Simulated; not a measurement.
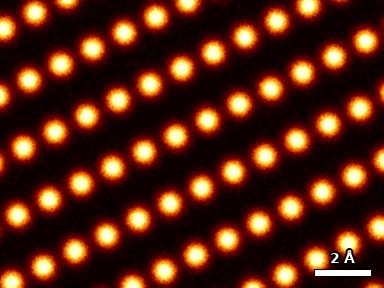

Dark-field STEM-like image of a crystal. Simulation: incoherent imaging, intensity Z^1.6 per atom, probe width 0.61 Å, thin sample. The display is stretched by a gamma of 0.8; percentages refer to the linear signal. Shot noise was added.

**Give the net of the columns and its spacings.**

The pattern repeats on a rectangular net of 1.3 × 2.1 Å.

**Which plane group does this projection have?**

p2mm: mirror lines in two perpendicular directions, with twofold points where they cross.

**How many columns does the smallest repeating cell hold, and how many levels of brightness?**

1 column in the primitive cell of 2.7 Å², all of one brightness.

The crystal is Fe (Fm-3m, No. 225) seen along [211]. Atomic positions: the geometry relaxed with the program, DFT r2SCAN, scalar-relativistic, plane waves, PAW; the starting structure was generated, so it need not be a known form of this composition.

The r2SCAN cell relaxation behind this took 2.3 min on one thread (processor not recorded). The program was a development build.
